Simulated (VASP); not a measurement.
NaI (amorphous cell)

```
Na I
1.0
     6.87962   -0.17058   -0.43446
     0.74396    6.89959    1.20119
     0.44673    0.84868    7.90390
Na I
4 4
Direct
  0.23612 0.59196 0.83986
  0.46281 0.65165 0.31824
  0.63309 0.18924 0.19912
  0.10243 0.04795 0.98738
  0.71101 0.99507 0.72070
  0.73173 0.47352 0.74763
  0.22481 0.23729 0.53094
  0.98824 0.80797 0.42364
```

Not relaxed (largest force component 1.6 eV/Å).

Theory: Kohn-Sham DFT of a periodic cell, PBE, VASP PAW PBE potentials, recommended in VASP.

Q: Predict the valence pseudo-density and electron localisation function between the atoms.

A: Na–I (3.59 Å): ρ at the midpoint is about 0.08 e/Å³, with its minimum of 0.04 e/Å³ about 1.3 Å from Na; the ELF is about 0.65 at the midpoint: an ionic contact with no shared pair.
Na–I (3.75 Å): ρ at the midpoint is about 0.06 e/Å³, with its minimum of 0.03 e/Å³ about 1.3 Å from Na; the ELF is about 0.50 at the midpoint; a largely ionic contact.

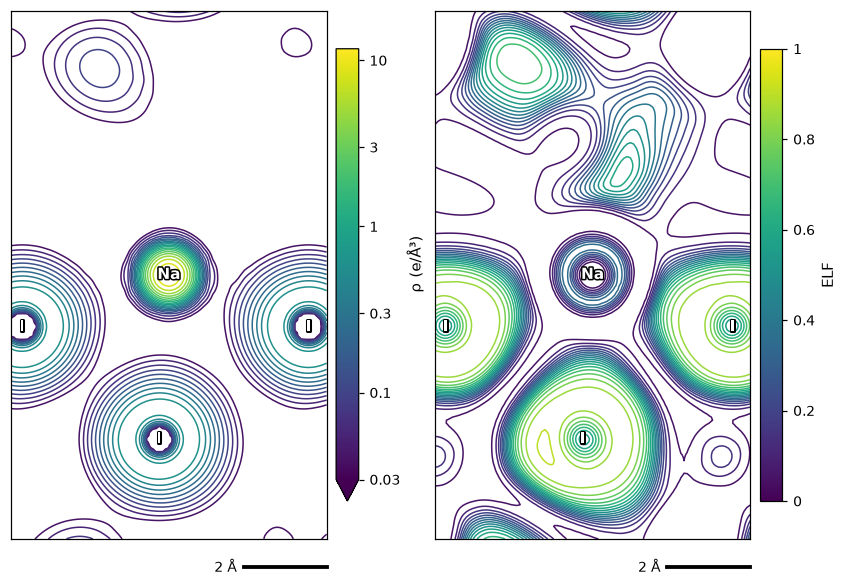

Computed valence pseudo-density and electron localisation function on the (011̄) plane of the calculation cell, in this order. 

Core electrons are frozen (PAW), and the valence fields are smoothed inside the atomic spheres.

Time and hardware: the PBE single point behind this (8 atoms in its input) needed 1.9 min (wall time) on one MPI rank of Intel Xeon 6975P-C (Granite Rapids). Command: `mpirun -np 1 vasp_std > vasp.out`. The host was shared, so the time is rough.
